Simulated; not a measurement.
Li2H

Input

```
crystal:
  lattice:
    - [3.0287257878, 0.0, 0.0]
    - [0.0, 5.8711998995, 0.0]
    - [0.0, 0.0, 29.1870994]
  atoms:
    - { symbol: Li, position: [0.25, 0.3845175939, 0.3295356952] }
    - { symbol: Li, position: [0.25, 1.0909353318, 0.2588505865] }
    - { symbol: Li, position: [0.75, -0.0909353318, 0.3235985211] }
    - { symbol: Li, position: [0.75, 0.6154824061, 0.2529134124] }
    - { symbol: H, position: [0.25, 0.0788294701, 0.3264211322] }
    - { symbol: H, position: [0.75, 0.9211705299, 0.2560279754] }
  periodic: [true, true, false]
basis:
  ecutwfc: 500
kpoints:
  mp_grid: { grid: [12, 6, 1] }
  band_path:
    path:
      - [0.0, 0.0, 0.0]
      - [-0.5, 0.0, 0.0]
      - [0.0, 0.0, 0.0]
      - [-0.5, 0.0, 0.0]
      - [-0.5, -0.5, 0.0]
      - [0.0, -0.5, 0.0]
      - [0.0, 0.0, 0.0]
    npoints: 14
hamiltonian:
  xc: r2scan
scf:
  occupations: { method: gaussian, width: 0.1 }
  n_extra_bands: 15
output:
  forces: true
  stress: true
  eigenvalues: true
  populations: true
  dos: { projected: true, de: 0.02, nscf_kmesh: { grid: [15, 8, 1] } }
  bader: true
  write_density: true
  write_potential: true
  elf: true
  volumetric_format: npy
```

Launched as:

```sh
dft run input.yaml --threads 1 --pin off --max-ram 2048MiB --backend cpu --events-out ev --progress --plain --runs-dir out
```

A structure generated by program, which may or may not match a known phase.

The calculation used DFT r2SCAN, scalar-relativistic, plane waves, PAW.

In a PAW calculation such maps are meaningful between the atoms, not at the nuclei.

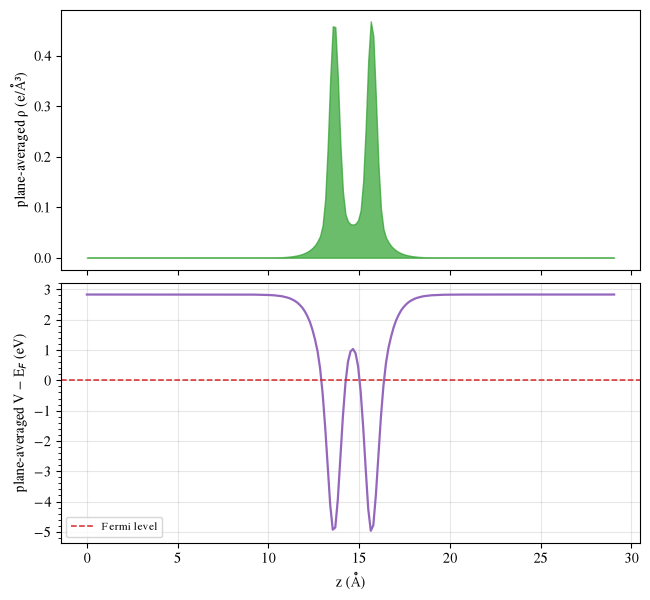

Figure 1. Plane average of the electrostatic potential energy of an electron and of the valence electron density across the slab.

Q: Read off the work function of this surface.

A: The potential is flat in the vacuum, 2.8 eV above the Fermi level; this is the work function, the same on both faces.

Q: How thick is the slab, and how wide the vacuum?

A: The outermost nuclei are 2.2 Å apart, in 2 atomic planes; the rest of the cell's height, 27.0 Å, is vacuum.

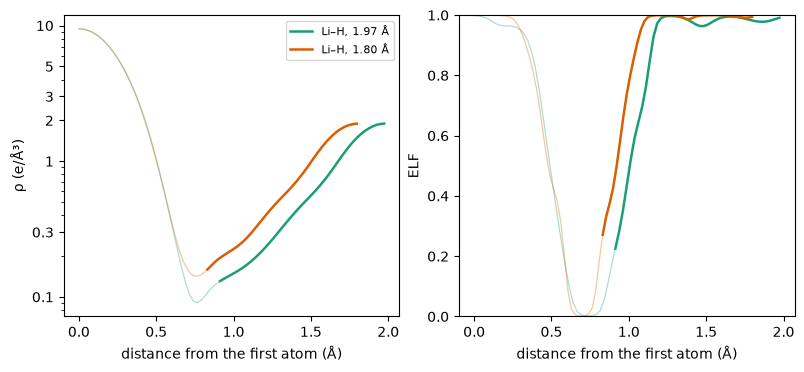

Figure 2. Valence charge density (pseudo) and ELF along straight lines between neighbouring atoms. Thin, pale parts lie inside the atomic spheres.

Q: Compare the contacts.

A: Li–H (1.97 Å): the density is about 0.15 e/Å³ at the midpoint; the ELF climbs to about 1 towards the hydrogen.
Li–H (1.80 Å): ρ at the midpoint is about 0.19 e/Å³; the ELF climbs to about 1 towards the hydrogen.

Q: Metal or insulator at this level of theory?

A: It is metallic or semimetallic at this level of theory: no gap opens.

Cost: the r2SCAN single point behind this (6 atoms in its input) took 6.8 min of wall time on one thread of Arm Neoverse N1, with a peak memory of 1 GiB. The host was shared, and the program was a development build.
